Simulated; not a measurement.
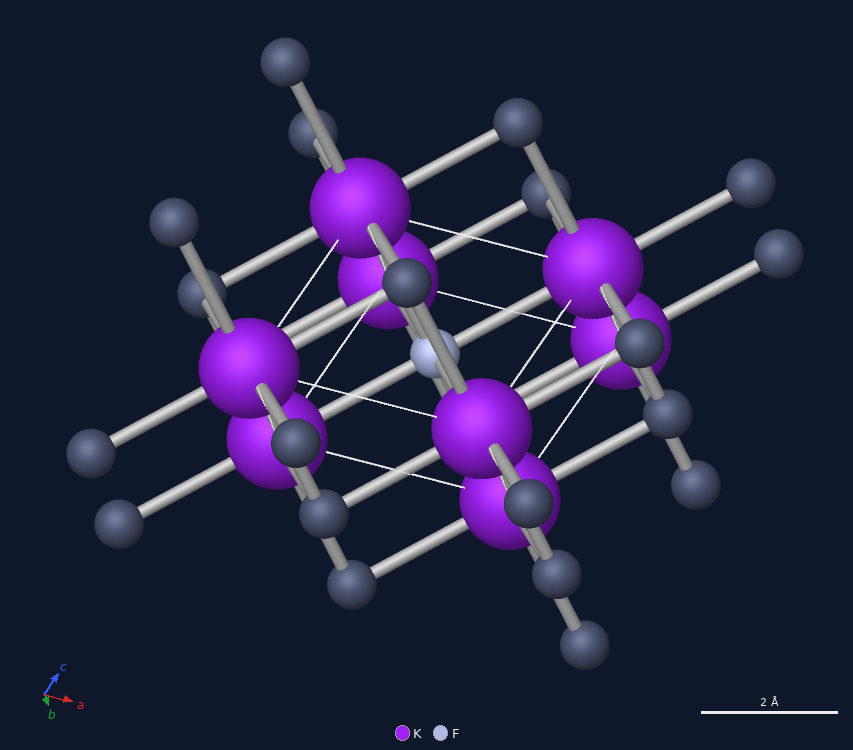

Crystal structure, ball-and-stick style, seen from a general direction. Lines trace the edges of the simulation cell. Bonded atoms from the next cells complete the picture, in fainter colours.

This input was run:
```yaml
crystal:
  lattice:
    - [0.0, 2.6589605792, 2.7831340383]
    - [2.6589605792, 0.0, 2.7831340383]
    - [2.6589605792, 2.6589605792, 0.0]
  atoms:
    - { symbol: K, position: [0.0, 0.0, 0.0] }
    - { symbol: F, position: [0.5, 0.5, 0.5] }
kpoints:
  mp_grid: { grid: [8, 8, 8] }
  band_path:
    path:
      - [0.0, 0.0, 0.0]
      - [0.5, 0.0, 0.5]
      - [0.625, 0.25, 0.625]
      - [0.375, 0.375, 0.75]
      - [0.5, 0.5, 0.5]
      - [0.5, 0.25, 0.75]
    npoints: 1
hamiltonian:
  xc: r2scan
scf:
  occupations: { method: fixed }
  n_extra_bands: 4
output:
  forces: true
  stress: true
  eigenvalues: true
```

All computed values are from DFT, r2SCAN, plane waves, PAW. Settings: wavefunction cutoff 500 eV, Brillouin-zone sampling on an 8×8×8 mesh, no spin polarisation.

### How large a gap does the method give, if there is one?

An insulator at this level, with a gap of 6.64 eV, direct.

### What is the computed pressure?

The computed pressure is -1.3 GPa (stretched: it would shrink). The stress isn't hydrostatic: its largest component is 2.6 GPa in size.

Starting structure: a structure type filled with these elements by a generator (whether the compound takes this form wasn't checked). The cell was then strained or its atoms displaced on purpose. An electronic-structure calculation with the program was run on it.

The r2SCAN single point behind this (2 atoms in its input) took 1.3 s on 4 threads (processor not recorded). The program was a development build.
